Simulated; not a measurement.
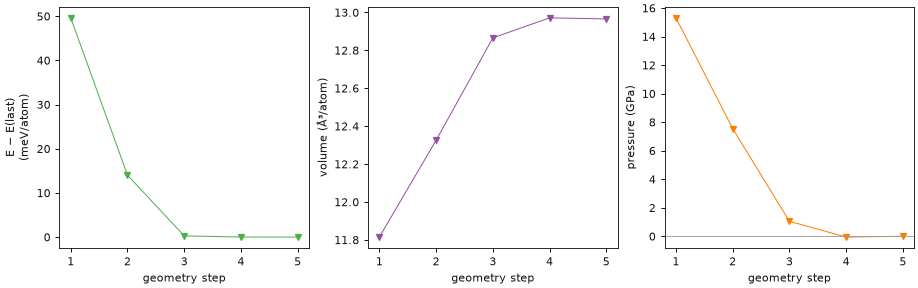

History of a geometry optimisation. Ni (Pm-3m, 2 atoms in the cell); DFT, RPBE, plane waves (420 eV) with PAW, scalar-relativistic; 12×12×12 k-mesh, Fermi–Dirac smearing of 0.05 eV, collinear spins. Atoms and cell relax. A closing SCF on a freshly chosen basis isn't drawn.

The optimisation met its thresholds at geometry 5, counting the start as the first. The energy fell by about 50 meV/atom from the first step to the last. All forces vanish by symmetry, so only the cell moves. The volume grows from 11.81 to 12.97 Å³ per atom (+9.7 %), as the pressure goes from 15 GPa to about 0 GPa.

Cost: the RPBE relaxation behind this (2 atoms in its input) took 9.2 s (wall time) on 2 threads (processor not recorded). The program was a development build.
